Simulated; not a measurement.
A series of calculations on H14CO8

**1. Relaxation**

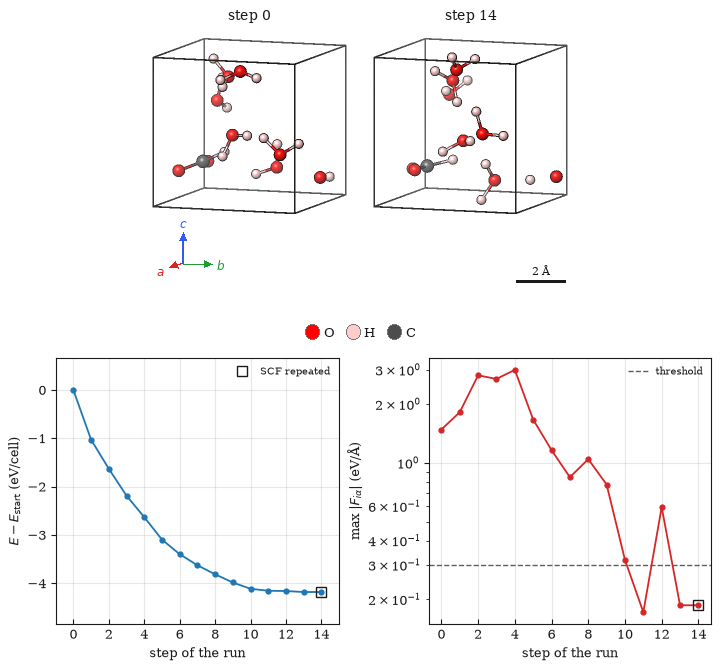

First and last geometry of a relaxation of an amorphous cell of composition H14CO8, with the history of the run. A ball-and-stick model of the cell of the calculation, seen slightly off an axis.

The cell holds 6 H2O + 1 HCOOH. The run prepares the start of a later molecular dynamics calculation, from a guessed geometry.

These are results of DFT r2SCAN-D3(BJ), scalar-relativistic, plane waves, PAW, not measurements. Settings: plane-wave cutoff 500 eV; k-point mesh 1 × 1 × 1; occupations fermi dirac; smearing width 0.05 eV; no spin polarisation; atoms relaxed in a fixed cell; force threshold 0.3 eV/Å; at most 15 steps.

Did the run converge, and what did it change?

It converged. The atom that moves furthest is an H atom (1.40 Å along [−1 1 2]). By element the largest moves are H 1.40 Å, O 1.17 Å, C 0.33 Å. The cell doesn't change. Some distances before and after: C–O 1.350 → 1.294 Å, H–O 0.980 → 1.029 Å, H–O 0.969 → 0.987 Å, C–O 1.212 → 1.224 Å. Among the angles between lasting bonds that change: H–O–H 104.0° → 110.5°, C–O–H 106.0° → 112.5°, H–O–H 104.0° → 107.3°. Over 13 accepted moves (14 points after the start) the energy falls by 4.178 eV per cell of the calculation. Largest force component left free by the constraints: 1.5 eV/Å at the start, 0.19 eV/Å at the end. 1 step only repeated the SCF at the same geometry. The forces were under the threshold at step 11 (counted from 0), but the run went on from there.

| step | E − E(0), meV/atom | largest force component, eV/Å | note |
| --- | --- | --- | --- |
| 0 | 0.00 | 1.4817 |  |
| 1 | -44.69 | 1.8177 |  |
| 2 | -70.80 | 2.8097 |  |
| 3 | -95.03 | 2.6922 |  |
| 4 | -114.31 | 2.9961 |  |
| 5 | -134.50 | 1.6664 |  |
| 6 | -147.64 | 1.1617 |  |
| 7 | -157.56 | 0.8443 |  |
| 8 | -165.73 | 1.0447 |  |
| 9 | -173.08 | 0.7745 |  |
| 10 | -178.75 | 0.3182 |  |
| 11 | -180.52 | 0.1716 |  |
| 12 | -180.79 | 0.5928 |  |
| 13 | -181.66 | 0.1863 |  |
| 14 | -181.66 | 0.1863 | same geometry, SCF repeated |

Limits of the set-up: the program's low-accuracy preset was used; the periodic images lie only 6.2 Å apart, so the values are limited by the cell's size.

**2. Dynamics**

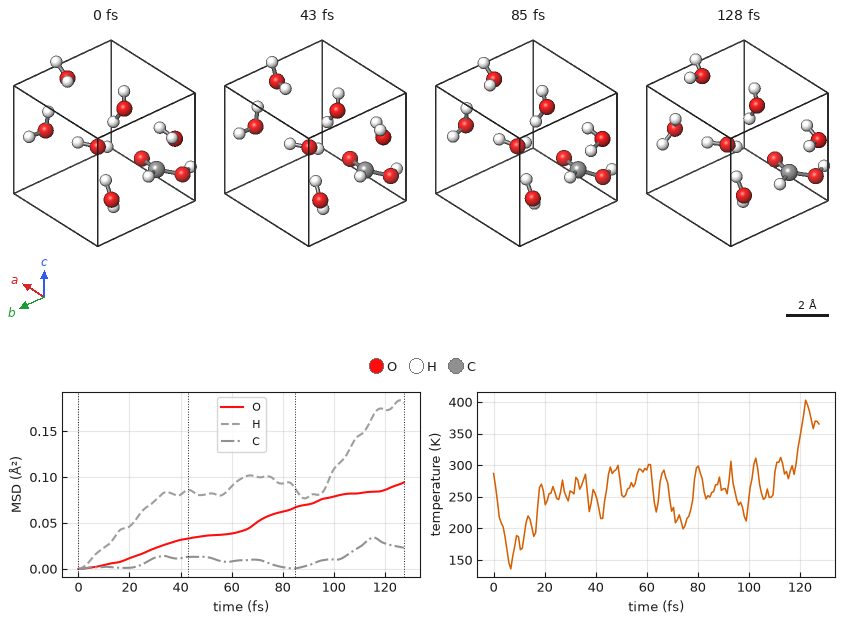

A Born-Oppenheimer molecular dynamics run of a periodic cell with 6 H2O + 1 HCOOH at 1.053 g/cm³, 128 fs long. Frames and the history of the run. A ball-and-stick model of the simulation cell, seen from a free direction.

Computed with an electronic-structure code, DFT r2SCAN-D3(BJ), scalar-relativistic, plane waves, PAW. Settings: plane-wave cutoff 500 eV; k-point mesh 1 × 1 × 1; Fermi-Dirac smearing 0.05 eV; low-accuracy preset; Langevin thermostat (NVT); set temperature 300 K; time step 0.75 fs; friction 0.02 per fs.

Input
```yaml
accuracy: low
crystal:
  lattice:
    - [6.240251, 0.0, 0.0]
    - [0.0, 6.240251, 0.0]
    - [0.0, 0.0, 6.240251]
  atoms:
    - { symbol: O, position: [0.43446151, 0.35168678, 0.79014699] }
    - { symbol: H, position: [0.50200622, 0.40554291, 0.65749324] }
    - { symbol: H, position: [0.53912994, 0.26395586, 0.86269284] }
    - { symbol: O, position: [0.92358589, 0.73785368, 0.51124072] }
    - { symbol: H, position: [0.94228507, 0.89176275, 0.50799889] }
    - { symbol: H, position: [0.93785813, 0.69866389, 0.66106354] }
    - { symbol: O, position: [0.59681368, 0.48501804, 0.413218] }
    - { symbol: H, position: [0.72409683, 0.57875756, 0.43118065] }
    - { symbol: H, position: [0.63583535, 0.35337575, 0.3389692] }
    - { symbol: O, position: [0.29948726, 0.59869486, 0.11657527] }
    - { symbol: H, position: [0.36032614, 0.52635072, -0.01069325] }
    - { symbol: H, position: [0.40025366, 0.5715103, 0.23543927] }
    - { symbol: O, position: [0.8902263, 0.5427374, 0.92849979] }
    - { symbol: H, position: [0.7819489, 0.63414599, 0.99035052] }
    - { symbol: H, position: [1.01064264, 0.55400185, 1.0272737] }
    - { symbol: O, position: [0.0284356, 0.18103699, 0.63831736] }
    - { symbol: H, position: [0.17540254, 0.21017954, 0.68142869] }
    - { symbol: H, position: [-0.0532564, 0.27946169, 0.72673265] }
    - { symbol: O, position: [0.17497389, -0.02348249, 0.1497433] }
    - { symbol: C, position: [0.3117642, 0.1265401, 0.19174137] }
    - { symbol: O, position: [0.50713934, 0.10918809, 0.18957236] }
    - { symbol: H, position: [0.24724876, -0.16925553, 0.12308503] }
    - { symbol: H, position: [0.23052043, 0.27843179, 0.23072269] }
basis:
  ecutwfc: 500.0
kpoints:
  mp_grid: { grid: [1, 1, 1] }
hamiltonian:
  xc: r2scan
  dispersion: d3bj
scf:
  occupations: { method: fermi_dirac, width: 0.05 }
  lower_state_search: "off"
md:
  timestep: 0.75
  n_steps: 170
  ensemble: nvt_langevin
  temperature: 300.0
  initial_velocities: maxwell_boltzmann
  seed: 784027
  friction: 0.02
```

Launched with:
```bash
dft run input.yaml --threads 1 --pin off --max-ram 3072MiB --backend cpu --events-out ev --progress --plain --runs-dir out
```

What do the frames and curves show?

In the second half of the run the atoms are, in the root-mean-square, this far from where they began (common drift taken out): H 0.35 Å, O 0.27 Å, C 0.12 Å. The heavy atoms stay within a fraction of a molecule's size of their starting places; so short a run doesn't tell a liquid from a solid. The mean temperature in the second half is 276 K (standard deviation 47 K). The potential energy still changes at the end, so equilibrium isn't shown. The potential energy in the second half lies on average 35.7 meV per atom above the first frame.

Limits of the set-up: the program's low-accuracy preset was used; the periodic images lie only 6.2 Å apart, so the values are limited by the cell's size.

The run took 14 min on 1 thread of Intel(R) Xeon(R) 6975P-C (Granite Rapids) (shared host), peak memory 0.68 GiB.

**3. Dynamics**

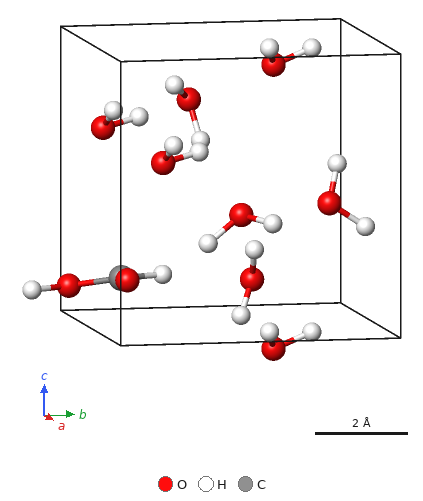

Starting frame of a dynamics run of a periodic cell with 6 H2O + 1 HCOOH at 1.053 g/cm³. It starts from the last geometry of an earlier run, with fresh velocities. A ball-and-stick model of the simulation cell, seen slightly off an axis.

Level of theory: DFT r2SCAN-D3(BJ), scalar-relativistic, plane waves, PAW.

Input
```yaml
accuracy: low
crystal:
  lattice:
    - [6.240251, 0.0, 0.0]
    - [0.0, 6.240251, 0.0]
    - [0.0, 0.0, 6.240251]
  atoms:
    - { symbol: O, position: [0.47601457, 0.35585243, 0.7920066] }
    - { symbol: H, position: [0.53302461, 0.38506068, 0.65459991] }
    - { symbol: H, position: [0.59426974, 0.27917431, 0.85984644] }
    - { symbol: O, position: [1.00398806, 0.74494858, 0.48202554] }
    - { symbol: H, position: [0.99863006, 0.87447877, 0.39605041] }
    - { symbol: H, position: [0.95123153, 0.78372132, 0.61368243] }
    - { symbol: O, position: [0.65658179, 0.50474915, 0.40388799] }
    - { symbol: H, position: [0.79901579, 0.58659699, 0.38886691] }
    - { symbol: H, position: [0.69405723, 0.37817484, 0.31183981] }
    - { symbol: O, position: [0.3356236, 0.61193256, 0.13487707] }
    - { symbol: H, position: [0.40873725, 0.55679368, 0.01851724] }
    - { symbol: H, position: [0.43955593, 0.59791579, 0.2526358] }
    - { symbol: O, position: [0.87795468, 0.57219503, 0.95904387] }
    - { symbol: H, position: [0.85977128, 0.7128779, 1.01171137] }
    - { symbol: H, position: [1.00280889, 0.53111917, 1.03443354] }
    - { symbol: O, position: [-0.02973423, 0.15797713, 0.63523298] }
    - { symbol: H, position: [0.09896048, 0.1677903, 0.71212374] }
    - { symbol: H, position: [-0.08082298, 0.29759613, 0.66386908] }
    - { symbol: O, position: [0.20651772, -0.014852, 0.1131889] }
    - { symbol: C, position: [0.33608253, 0.14555883, 0.15199382] }
    - { symbol: O, position: [0.52967134, 0.12496537, 0.16871168] }
    - { symbol: H, position: [0.27815519, -0.1619643, 0.11113046] }
    - { symbol: H, position: [0.25732675, 0.30908622, 0.15066539] }
basis:
  ecutwfc: 500.0
kpoints:
  mp_grid: { grid: [1, 1, 1] }
hamiltonian:
  xc: r2scan
  dispersion: d3bj
scf:
  occupations: { method: fermi_dirac, width: 0.05 }
  lower_state_search: "off"
md:
  timestep: 0.75
  n_steps: 220
  ensemble: nvt_langevin
  temperature: 300.0
  initial_velocities: maxwell_boltzmann
  seed: 493544
  friction: 0.01
```

Run as
```bash
dft run input.yaml --threads 1 --pin off --max-ram 3072MiB --backend cpu --events-out ev --progress --plain --runs-dir out
```

Question: What does the trajectory do?

Answer: The mean temperature in the second half is 297 K (standard deviation 43 K). The potential energy in the second half lies on average 2.7 meV per atom below the first frame. In the second half of the run the atoms are, in the root-mean-square, this far from where they began (common drift taken out): H 0.51 Å, C 0.33 Å, O 0.32 Å. The heavy atoms stay within a fraction of a molecule's size of their starting places; so short a run doesn't tell a liquid from a solid. Bond changes: one H–O bond forms at about 135 fs.

Along the run (each row but the first and the last is the mean over the interval that it begins):

```
time (fs)  potential energy (meV/atom)  T (K)
      0.0                          0.0    287
     20.2                         -2.4    320
     40.5                         -0.9    311
     60.8                         -1.5    294
     81.0                          0.0    281
    101.2                         -1.9    308
    121.5                         -4.3    334
    141.8                         -3.0    267
    162.0                         -7.2    252
```

The paths of the atoms:

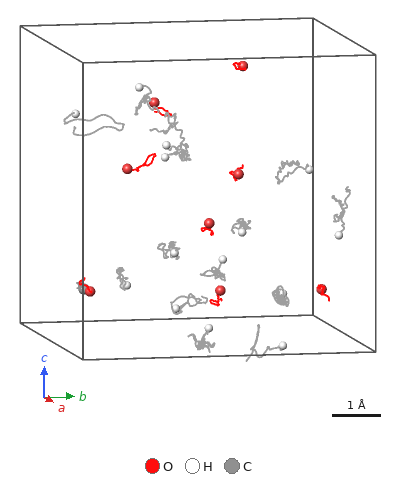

Limits of the set-up: the program's low-accuracy preset was used; the periodic images lie only 6.2 Å apart, so the values are limited by the cell's size.

Cost: 17 min on 1 thread of Intel(R) Xeon(R) 6975P-C (Granite Rapids), with other jobs on the host, peak memory 0.68 GiB.
